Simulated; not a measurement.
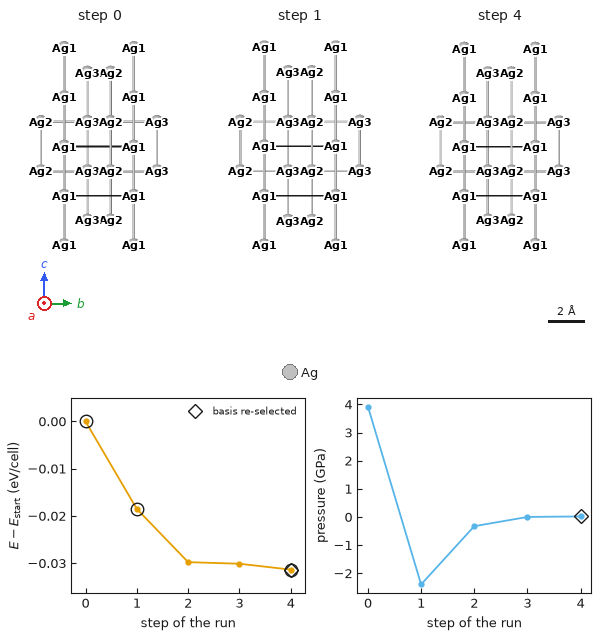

Frames of a relaxation of a crystal of Ag (a generated structure, set up in P6/mmm), marked on the history of the run. A ball-and-stick model of the cell of the calculation, repeated 1 × 1 × 2 with one cell outlined, seen along the a axis.

Phase: omega (AlB2-type).

Level of theory: DFT, r2SCAN, plane waves (500 eV) with PAW, scalar-relativistic. Set-up: plane-wave cutoff 500 eV; k-point mesh 8 × 8 × 11; occupations fermi dirac; smearing width 0.1 eV; no spin polarisation; cell and atoms relaxed; force threshold 0.01 eV/Å; at most 60 steps.

What happens along the run?

Answer. After 3 accepted moves (4 points after the start) the energy has fallen by 31.3 meV per cell of the calculation. All forces vanish by symmetry, so only the cell relaxes. The pressure goes from 3.92 to 0.02 GPa. The SCF was repeated once at an unchanged geometry on a basis and grid sized afresh for the cell, which shifted the energy by 1.2 meV per cell of the calculation at most. No atom moves by more than 0.005 Å relative to the cell. Cell: a = b 4.585 → 4.676 Å (+2.0 %), c 2.811 → 2.798 Å (−0.5 %). Volume +3.5 %. Some distances before and after: Ag2–Ag3 2.647 → 2.700 Å, Ag1–Ag1 2.811 → 2.798 Å. The space group stays P6/mmm (No. 191). The run took 68 s on 1 thread of Intel(R) Xeon(R) Platinum 8259CL CPU @ 2.50GHz (Skylake/Cascade Lake), on a shared host, peak memory 0.72 GiB. Energy changes below include the shifts from bases selected anew. From step 0 to 1: volume +6.3 %, energy −18.5 meV per cell of the calculation. From step 1 to 4: volume −2.6 %, energy −12.8 meV per cell of the calculation.
